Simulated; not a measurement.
System: TiO₂.

Method: relaxed lattice of one prototype by several density functionals, zero stress, symmetry kept, spin-unpolarised plane waves.

prototype rutile host; atoms in cell 6; periodic directions 3.

What does the calculation give for the volume per atom by functional? The cases: PBE; PBEsol; r2SCAN.

PBEsol gives 10.326 Å³, r2SCAN 10.402 Å³ and PBE 10.651 Å³.

```csv
functional,volume per atom (Å³),lattice constant a (Å),lattice constant c (Å)
PBE,10.651,4.644,2.964
PBEsol,10.326,4.591,2.939
r2SCAN,10.402,4.597,2.954
```

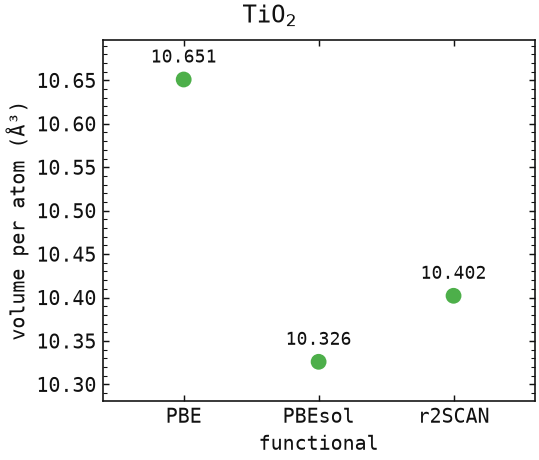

Time and hardware: 3 timed runs behind this (inputs of 6 atoms) took 13 to 25 s of wall time each, on 2 threads of AMD EPYC 7R13 (Zen 3). The machines were shared with other jobs. The program was a development build.
